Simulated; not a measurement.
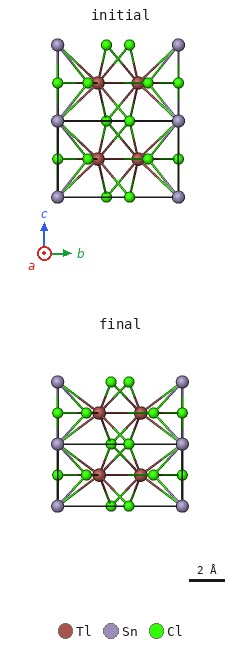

The structure of solid Tl$_{2}$SnCl$_{6}$ (built on the Ba2SrI6-189 type type) before (top) and after (bottom) a relaxation, at one scale.

Style: ball-and-stick. Shown: the cell of the calculation, repeated 1 × 1 × 2 with one cell outlined, along the a axis.

These are results of DFT, PBEsol, plane waves, PAW, not measurements.

The input:
```yaml
crystal:
  lattice:
    - [8.10116275, 0.0, 0.0]
    - [-4.05058138, 7.01581274, 0.0]
    - [0.0, 0.0, 4.42212047]
  atoms:
    - { symbol: Tl, position: [0.33333333, 0.66666667, 0.5] }
    - { symbol: Tl, position: [0.66666667, 0.33333333, 0.5] }
    - { symbol: Sn, position: [0.0, 0.0, 0.0] }
    - { symbol: Cl, position: [0.0, 0.59576702, 0.0] }
    - { symbol: Cl, position: [0.0, 0.25090106, 0.5] }
    - { symbol: Cl, position: [0.40423298, 0.40423298, 0.0] }
    - { symbol: Cl, position: [0.25090106, 0.0, 0.5] }
    - { symbol: Cl, position: [0.74909894, 0.74909894, 0.5] }
    - { symbol: Cl, position: [0.59576702, 0.0, 0.0] }
kpoints:
  mp_grid: { grid: [6, 6, 6] }
hamiltonian:
  xc: pbesol
scf:
  occupations: { method: fermi_dirac, width: 0.03 }
relax:
  f_tol: 0.01
  cell: {}
  max_steps: 120
```

Run as
```bash
dft run input.yaml --threads 4 --pin off --max-ram 4608MiB --backend cpu --events-out ev --progress --plain --runs-dir out
```

Question: Describe what moved and what it gained.

Answer: The largest moves relative to the cell, 0.20 Å, are those of Cl4, Cl6 and Cl9. Cl9 goes along −a. Tl and Sn stay in place. Cell: a = b 8.101 → 8.360 Å (+3.2 %), c 4.422 → 3.608 Å (−18.4 %). Volume −13.1 %. Some distances before and after: Sn3–Cl5 3.003 → 2.637 Å, Tl1–Cl4 3.311 → 3.072 Å, Tl1–Cl5 3.089 → 3.304 Å. Bond angles that change, for instance: Cl5–Sn3–Cl5 94.8° → 86.3°, Sn3–Cl5–Sn3 94.8° → 86.3°, Cl5–Sn3–Cl7 71.8° → 78.4°. The space group stays P-62m (No. 189). After 9 accepted moves (12 points after the start) the energy has fallen by 104 meV per atom. Largest force component: 0.23 eV/Å at the start, 0.0065 eV/Å at the end. The pressure goes from −4.63 to −0.04 GPa. The line search rejected the trial steps at points 7, 9 of the run, counted from 0. The SCF was repeated once at an unchanged geometry on a basis and grid sized afresh for the cell, which shifted the energy by 0.2 meV per atom at most. The run took 78 s on 4 threads of Arm Neoverse V2 (shared host), peak memory 0.71 GiB.
